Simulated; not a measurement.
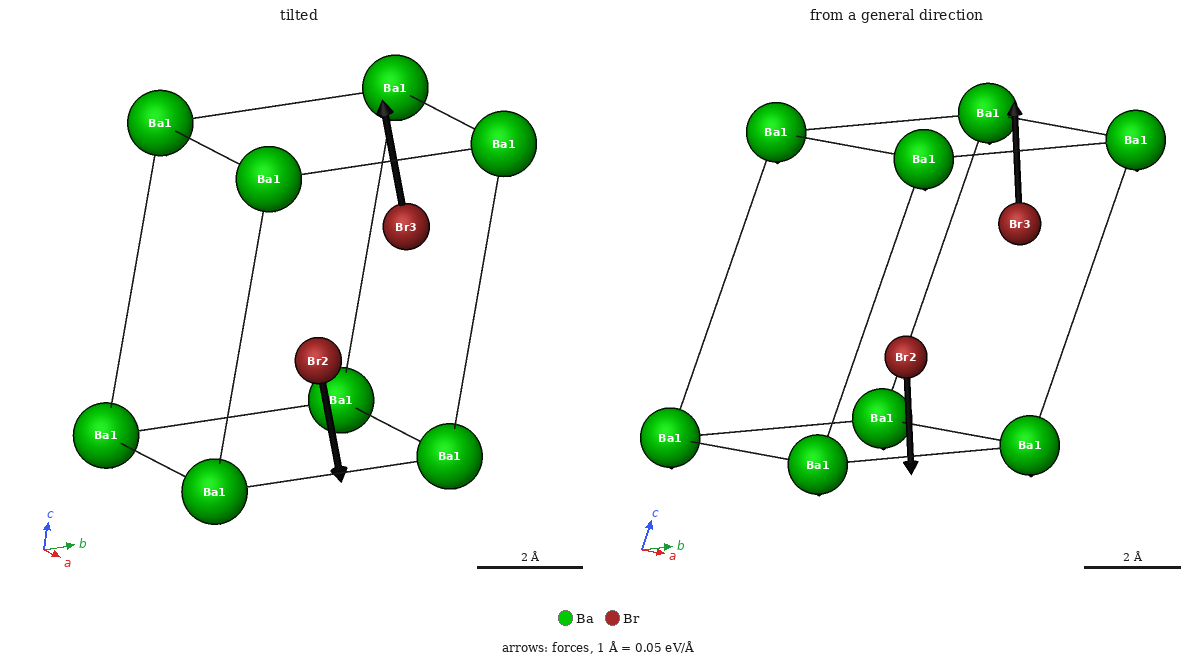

We look at a spheres-only model of the crystal slightly off an axis and from a general direction. Lines trace the edges of the cell (the run's own, in a reduced setting). The arrows are the computed forces on the atoms.

System: BaBr₂. Electronic-structure method: DFT, HSE06, plane waves, PAW. Parameters: a 420 eV plane-wave basis, k-points about 0.41 Å⁻¹ apart, no spin polarisation.

Question: Are the forces small enough to call this converged?

Answer: No. The atoms still feel forces of up to about 0.11 eV/Å, above a usual threshold of 0.01 to 0.03 eV/Å.

It derives from a structure type filled with these elements by a generator (whether the compound takes this form wasn't checked). The cell was then strained or its atoms displaced on purpose. It went into a calculation with the program.

Run time: the HSE06 single point behind this (3 atoms in its input) took 98 s of wall time on 4 threads of Intel Xeon at 2.7 GHz, with a peak memory of 1.7 GiB. The host was shared with other jobs. The program was a development build.
